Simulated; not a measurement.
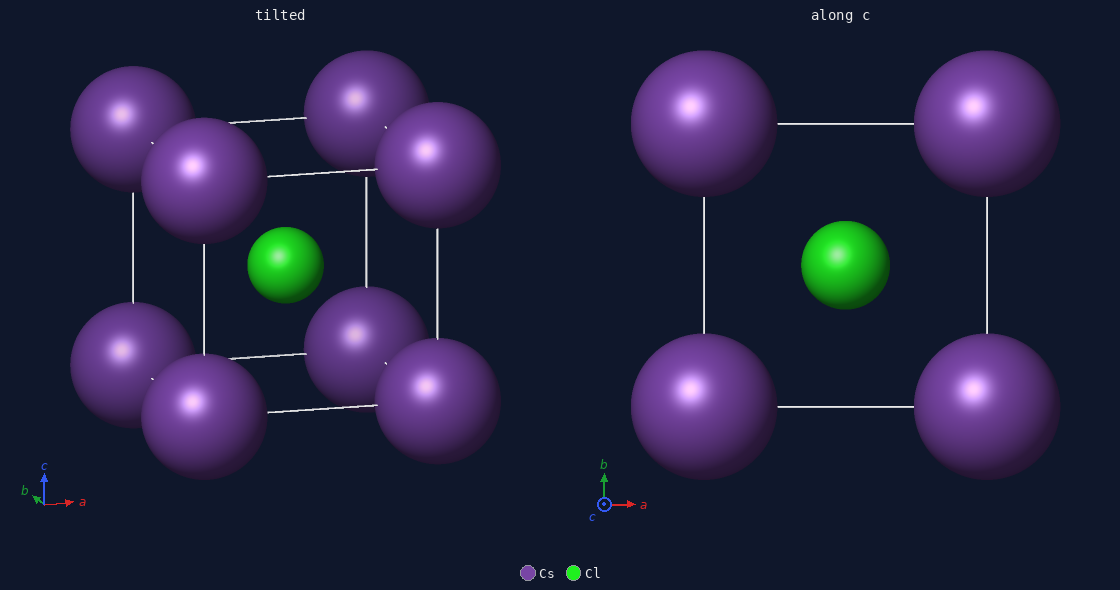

A spheres-only rendering, viewed slightly off an axis and along the c axis. The lines enclose the unit cell; boundary atoms appear with their images.

CsCl, a = 4.177 Å, b = 4.177 Å, c = 4.141 Å, α = 90.00°, β = 90.00°, γ = 90.00°. Strictly the space group is P4/mmm (No. 123, within 0.01 Å). It is a distorted form of a primitive cubic structure, space group Pm-3m (No. 221) within 0.25 Å: caesium chloride (CsCl, B2) type. Its origin is a structure type filled with these elements by a generator (whether the compound takes this form wasn't checked). The cell was then strained or its atoms displaced on purpose. It went into a calculation with the program.

This one geometry was computed with an electronic-structure code (DFT, plane waves, PAW) at three levels of theory: PBE, HSE06 and r2SCAN. It was relaxed with r2SCAN and then strained.

How does the band gap change with the level of theory?

PBE: a gap of 5.12 eV, direct; r2SCAN: a gap of 5.89 eV, direct; HSE06: a gap of 6.42 eV, direct.

Collect the results in a table.

| level | cutoff (eV) | k-mesh of the run's cell | gap (eV) | pressure (GPa) |
| --- | --- | --- | --- | --- |
| PBE | 420 | 6×6×6 | 5.12 | 0.5 |
| HSE06 | 420 | 4×4×4 | 6.42 | 0.1 |
| r2SCAN | 500 | 6×6×6 | 5.89 | -0.3 |

Gaps are taken on the k-mesh, the band path or extra points of each run.

Wall time of the runs with 2 atoms in the input: PBE single point, 1.4 s; r2SCAN single point, 3.4 s; HSE06 single point, 25 s. They ran on 4 threads of Arm Neoverse N1. Launch command: `dft run input.yaml --threads 4 --pin off --max-ram 3686MiB --backend cpu --events-out ev --progress --plain --runs-dir out`. This isn't a like-for-like benchmark. The hosts were shared, so the times are rough. The program was a development build.
